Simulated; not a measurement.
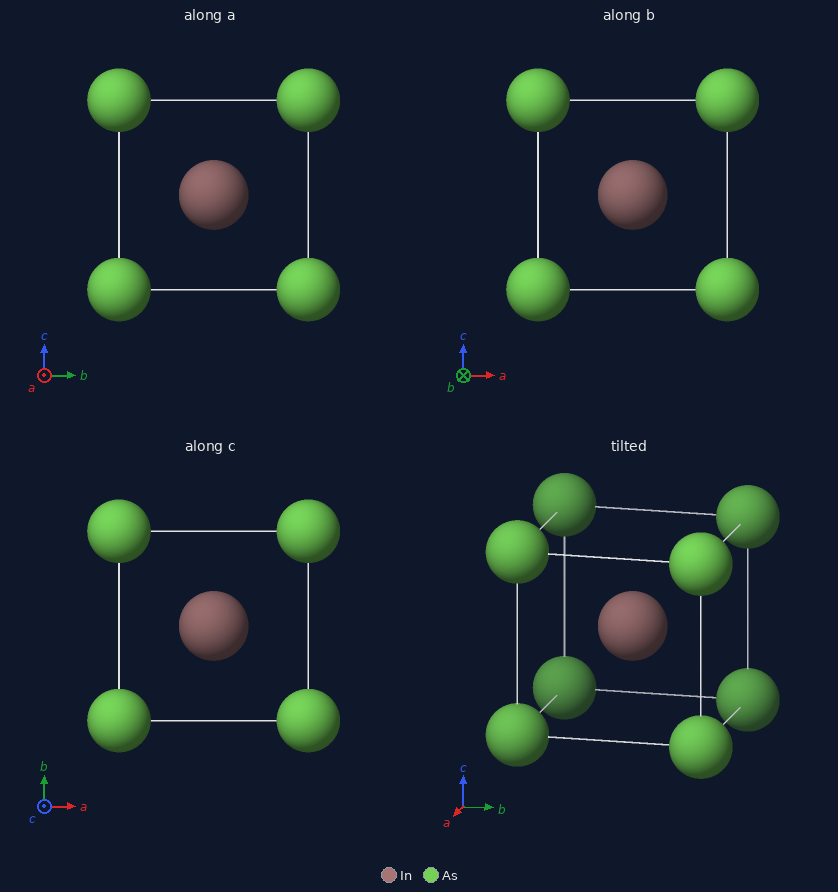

This spheres-only model is shown along the a axis, along the b axis, along the c axis and slightly off an axis. The conventional unit cell is outlined; an atom on or near a face, edge or corner is repeated at each equivalent position.

Lattice parameters: a = 3.579 Å, b = 3.579 Å, c = 3.579 Å, α = 90.00°, β = 90.00°, γ = 90.00°.

Q: Write down what is shown as a table of Wyckoff sites.

A: Space group Pm-3m (No. 221).
```csv
atom,site,x,y,z
In,1b,0.5000,0.5000,0.5000
As,1a,0.0000,0.0000,0.0000
```

The model was built from a structure type filled with these elements by a generator (whether the compound takes this form wasn't checked). It is drawn as it came out of a relaxation with the program, DFT PBE, scalar-relativistic, plane waves, PAW.

Time and hardware: the PBE cell relaxation behind this (2 atoms in its input) needed 32 s (wall time) on one thread of Arm Neoverse V1, with a peak memory of 0.46 GiB. The host was shared with other jobs. The program was a development build.
